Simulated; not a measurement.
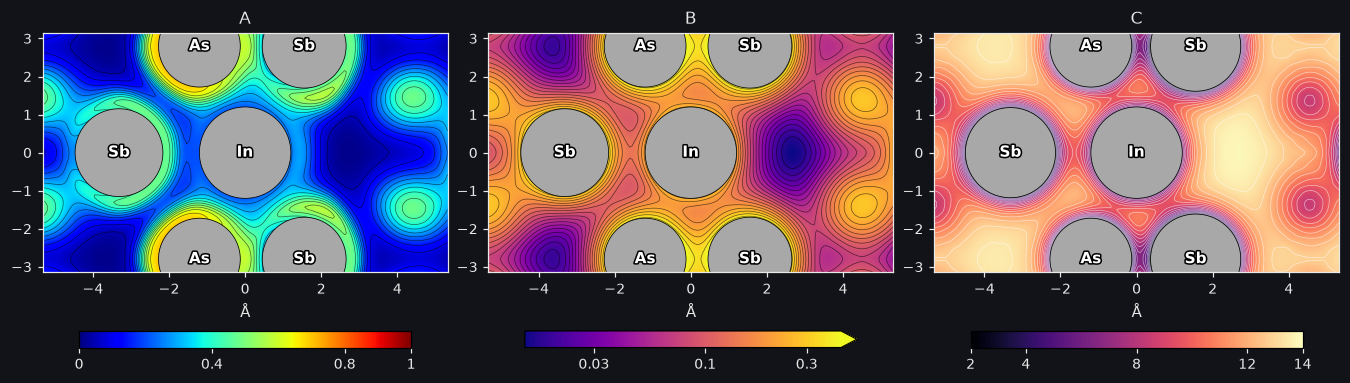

InSb$_{2}$As$_{3}$: 3 fields on the (110) plane of the conventional cell, with unlabelled colour scales. Grey discs cover the atomic cores.

Space group P4mm; a structure generated by program, which may or may not match a known phase.

These are results of DFT PBE, scalar-relativistic, plane waves, PAW, not measurements.

```yaml
crystal:
  lattice:
    - [3.95655, 0.00000, 0.00000]
    - [0.00000, 3.95655, 0.00000]
    - [0.00000, 0.00000, 9.93820]
  atoms:
    - { symbol: In, position: [0.00000, 0.00000, 0.56460] }
    - { symbol: Sb, position: [0.50000, 0.50000, 0.72076] }
    - { symbol: Sb, position: [0.00000, 0.00000, 0.23112] }
    - { symbol: As, position: [0.50000, 0.00000, 0.01992] }
    - { symbol: As, position: [0.00000, 0.50000, 0.01992] }
    - { symbol: As, position: [0.50000, 0.50000, 0.44370] }
```

**Match the panels to the quantities (electron localisation function, electrostatic potential energy of an electron and valence pseudo-density).**

Panel A: electron localisation function. Panel B: valence pseudo-density. Panel C: electrostatic potential energy of an electron (low next to the atoms, rising into the space between them). From the grid: Sb–As (2.75 Å): the density is about 0.36 e/Å³ at the midpoint; the ELF peaks at about 0.60 in the valence shell of As, 1.2 Å from its nucleus, and is about 0.55 at the midpoint. In–As (3.04 Å): ρ at the midpoint is about 0.2 e/Å³; the ELF is about 0.35 at the midpoint and 0.20 at its lowest between the atoms.

The PBE cell relaxation behind this (6 atoms in its input) needed 10 min of wall time on one thread of Arm Neoverse V2, with a peak memory of 0.64 GiB. The command was `dft run input.yaml --threads 1 --pin off --max-ram 2560MiB --backend cpu --events-out ev --progress --plain --runs-dir out`. The host was shared with other jobs. The program was a development build.
